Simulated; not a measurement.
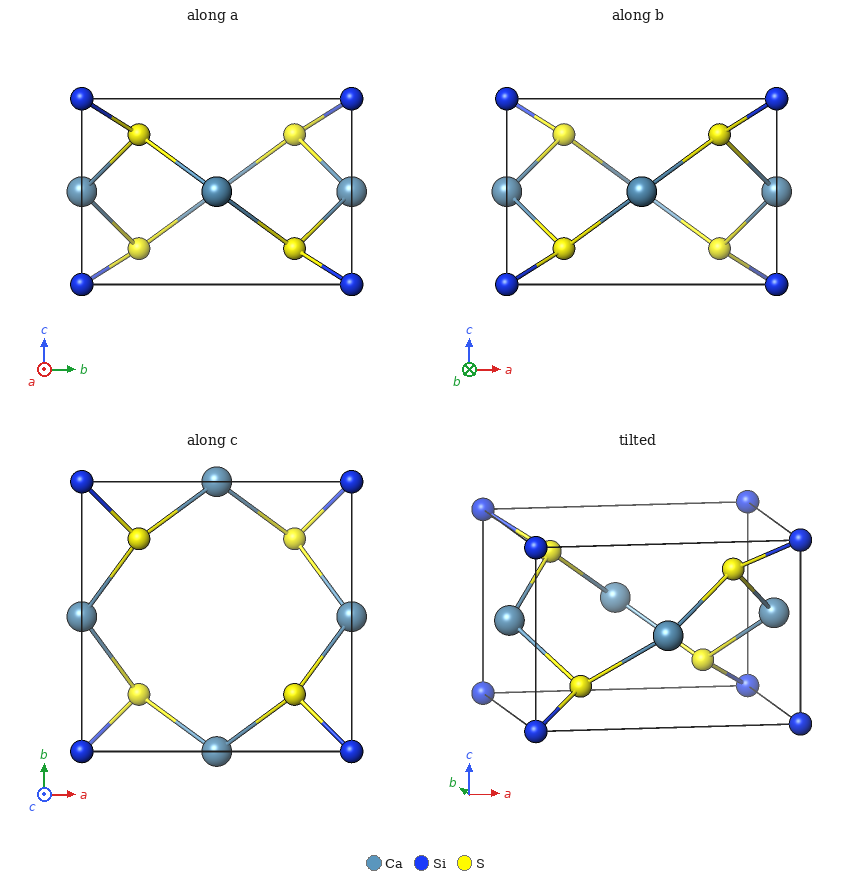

An orthographic ball-and-stick view of the structure, along the a axis, along the b axis, along the c axis and slightly off an axis. The lines enclose the conventional unit cell; boundary atoms appear with their images.

Lattice parameters: a = 6.599 Å, b = 6.599 Å, c = 4.544 Å, α = 90.00°, β = 90.00°, γ = 90.00°.

### Set out the cell and atoms as a table of Wyckoff sites, with free fractional coordinates to two decimals.

Space group P-42m (No. 111).
| atom | site | x | y | z |
| --- | --- | --- | --- | --- |
| Ca | 2f | 0.50 | 0.00 | 0.50 |
| Si | 1a | 0.00 | 0.00 | 0.00 |
| S | 4n | 0.79 | 0.21 | 0.81 |

Origin of the cell: a structure type filled with these elements by a generator (whether the compound takes this form wasn't checked). Earlier steps of the study, as a rule a relaxation of our own, may have changed the cell and positions, so they can lie some per cent off the listed ones. The program was used for an electronic-structure calculation on it.

Time and hardware: the r2SCAN single point behind this (7 atoms in its input) took 6.2 min on one thread of Intel Xeon at 2.5 GHz (Skylake/Cascade Lake), with a peak memory of 1.2 GiB. The host was shared, and the program was a development build.
